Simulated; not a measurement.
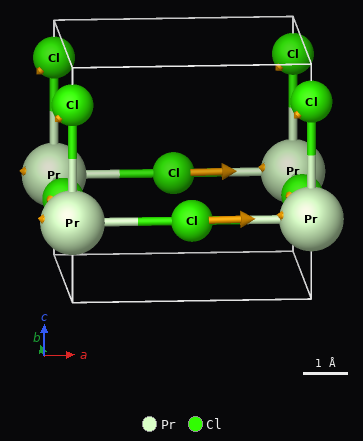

One vibrational mode of crystalline PrCl3 (a generated structure) at the zone centre. Displacements are drawn as orange arrows; their common scale and sign are arbitrary. The picture is a ball-and-stick view of the cell of the calculation, seen from a free direction.

Level of theory: DFT PBE, scalar-relativistic, plane waves, PAW; 4f electrons in the core of a trivalent norm-conserving potential. Settings: plane-wave cutoff 660 eV; k-point mesh 4 × 4 × 4; occupations fixed; no spin polarisation.

Frequencies are those without the non-analytic (LO–TO) term.

> Describe the mode and give its frequency.

This is the T₁u mode (triply degenerate; one member of the set is drawn) at 210 cm⁻¹, the highest optical level, infrared-active by symmetry. Of the bonds it mainly stretches Cl–Pr, some lengthening while others shorten; the kinetic energy is shared as Cl 87 %, Pr 13 %.

Run time: the PBE phonon run behind this took 8.6 min (wall time) on one thread of Intel Xeon at 2.5 GHz (Skylake/Cascade Lake), with a peak memory of 1.4 GiB. The host was shared, and the program was a development build.
